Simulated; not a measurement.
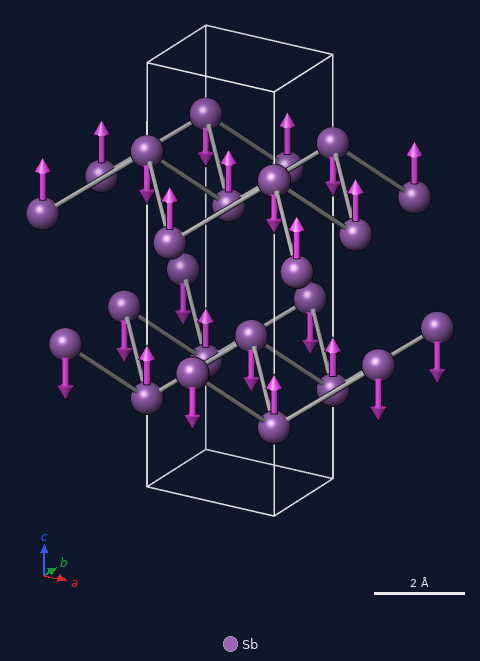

One vibrational mode of solid Sb (a generated structure) at the zone centre. Displacements are drawn as pink arrows; their common scale and sign are arbitrary. A ball-and-stick model of the cell of the calculation, seen slightly off an axis.

The calculation used DFT PBE, scalar-relativistic, plane waves, PAW.

Input file:
```yaml
crystal:
  lattice:
    - [4.2488840047, -2.89e-08, 0.0]
    - [-2.1244419773, 3.6796415002, 0.0]
    - [0.0, 0.0, 9.6927746932]
  atoms:
    - { symbol: Sb, position: [0.0, 0.0, 0.7906473967] }
    - { symbol: Sb, position: [0.0, 0.0, 0.2093526033] }
    - { symbol: Sb, position: [0.3333333333, 0.6666666667, 0.6280277988] }
    - { symbol: Sb, position: [0.6666666667, 0.3333333333, 0.3719722012] }
basis:
  ecutwfc: 420
kpoints:
  mp_grid: { grid: [12, 12, 6] }
hamiltonian:
  xc: pbe
scf:
  occupations: { method: fermi_dirac, width: 0.15 }
output:
  eigenvalues: true
phonons:
  method: dfpt
  eigenvectors: true
  qmesh: [2, 2, 1]
  temperatures: { t_max: 1000, t_step: 100 }
  qpath:
    path:
      - [[0.0, 0.0, 0.0], [0.5, 0.0, 0.0], [0.33333333, 0.33333333, 0.0], [0.0, 0.0, 0.0], [0.0, 0.0, 0.5], [0.5, 0.0, 0.5], [0.33333333, 0.33333333, 0.5], [0.0, 0.0, 0.5]]
      - [[0.5, 0.0, 0.5], [0.5, 0.0, 0.0]]
      - [[0.33333333, 0.33333333, 0.5], [0.33333333, 0.33333333, 0.0]]
    npoints: 8
```

Launched with:
```bash
dft run input.yaml --threads 1 --pin off --max-ram 3072MiB --backend cpu --events-out ev --progress --plain --runs-dir out
```

The frequencies depend somewhat on the k-mesh and the smearing.

> Describe the mode and give its frequency.

This is the A₁g mode at 174 cm⁻¹, optical level 5 of 6, counted from below, Raman-active by symmetry. All motion is along c; atoms of one kind move against one another, with no net shift of any sublattice.

The PBE phonon run behind this took 30 min of wall time on one thread of Intel Xeon 6975P-C (Granite Rapids), with a peak memory of 2.4 GiB. The host was shared, and the program was a development build.
